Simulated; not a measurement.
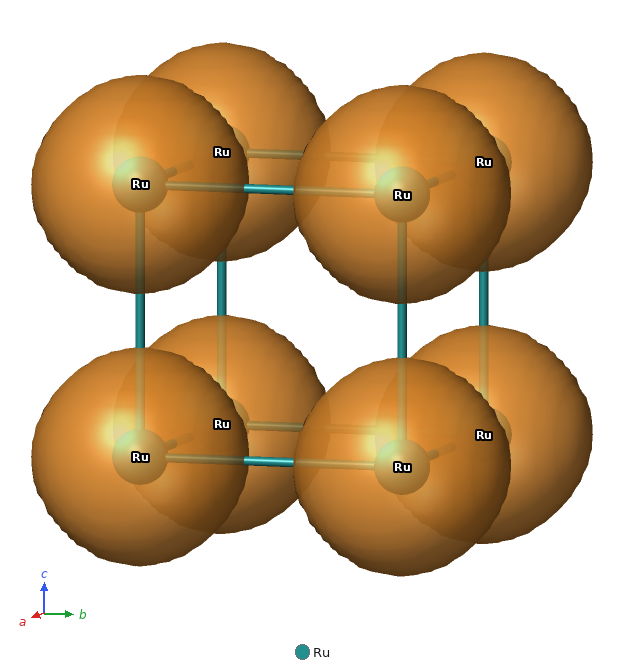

Figure. Ru. Isosurface of the valence charge density (pseudo) at 1 e/Å³ (orange), seen slightly off an axis. Sticks mark near contacts.

Space group Pm-3m; set up as Ru, simple cubic; a generated structure, not necessarily the stable one; changed on purpose from its base cell (volume × 0.88); computed pressure about 41 GPa in this cell; computed without spin polarisation.

All numbers below come from an electronic-structure code, DFT, r2SCAN, plane waves (500 eV) with PAW, scalar-relativistic.

The density is the valence pseudo-density of a PAW calculation; it isn't the true density close to the nuclei.

What does this surface tell about the bonding?

At this value the density breaks into separate islands; it holds about 75 % of the electrons treated as valence (semicore included). It bridges none of the near contacts. It is pinched off along the shortest Ru–Ru (2.39 Å) contacts. On the grid the lowest density along these lines, outside the cores, is 0.65 e/Å³ (Ru–Ru, 2.39 Å).

Timing: the r2SCAN equation of state behind this took 5.3 s of wall time on one thread of Intel Xeon Platinum 8259CL (Skylake/Cascade Lake). Command: `dft run input.yaml --threads 1 --pin off --max-ram 3584MiB --backend cpu --events-out ev --progress --plain --runs-dir out`. The host was shared with other jobs. The program was a development build.
